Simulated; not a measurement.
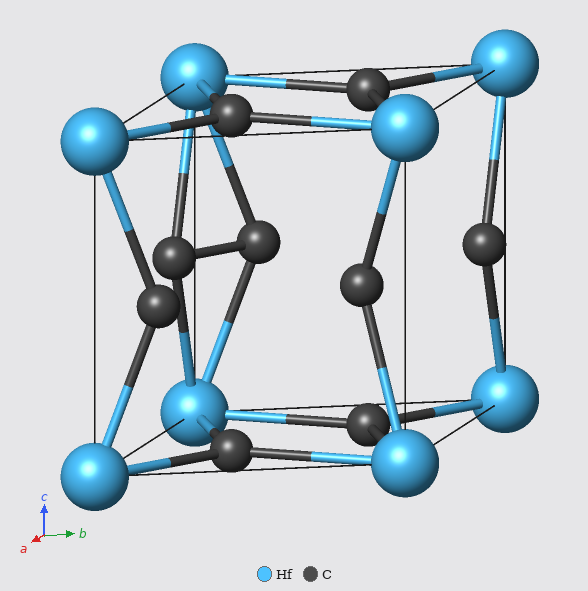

The image is a ball-and-stick drawing of a crystal, viewed slightly off an axis. One conventional unit cell is framed, with atoms on its boundary repeated. Cell: a = 4.08 Å, b = 4.08 Å, c = 4.42 Å, α = 90.00°, β = 90.00°, γ = 120.00°.

Origin of the cell: a structure type filled with these elements by a generator (whether the compound takes this form wasn't checked). Earlier steps of the study may have refined or changed the cell and positions. A calculation with the program used it as input.

**Explain the picture.**

The formula is HfC5. It belongs to space group P-62m (No. 189) and has a primitive hexagonal lattice. Cell content: 1 Hf, 5 C, that is 1 formula unit. Hf is coordinated by twelve C at about 2.4 Å. C takes two kinds of site: 3g with two Hf and two C (about 2.4 Å to Hf, 1.5 Å to C); 2c with three Hf in a trigonal planar arrangement at about 2.4 Å. The bonds build a three-dimensional framework.

The numbers come from DFT PBE, scalar-relativistic, plane waves, PAW, using a 420 eV plane-wave basis, Brillouin-zone sampling on a 12×12×8 mesh, Gaussian smearing of 0.1 eV, no spin polarisation.

**What does the calculation say: metal or gapped?**

No gap: in this calculation bands cross the Fermi level.

**Predict the Bader charges.**

Hf +2.00 e; C -0.52 to -0.32 e.

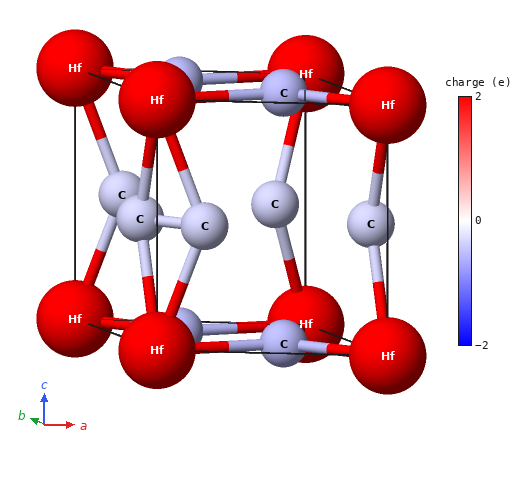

The atoms coloured by those charges. The run's cell of 6 atoms is drawn.

**Is the structure in equilibrium?**

Yes. All forces vanish to within 0.01 eV/Å. The pressure is 0.0 GPa, close to zero.

Time and hardware: the PBE single point behind this (6 atoms in its input) took 2.2 min (wall time) on one thread of AMD EPYC 7R43 (Zen 3), with a peak memory of 0.57 GiB. Launch command: `dft run input.yaml --threads 1 --pin off --max-ram 2560MiB --backend cpu --events-out ev --progress --plain --runs-dir out`. The host was shared, so the time is rough. The program was a development build.
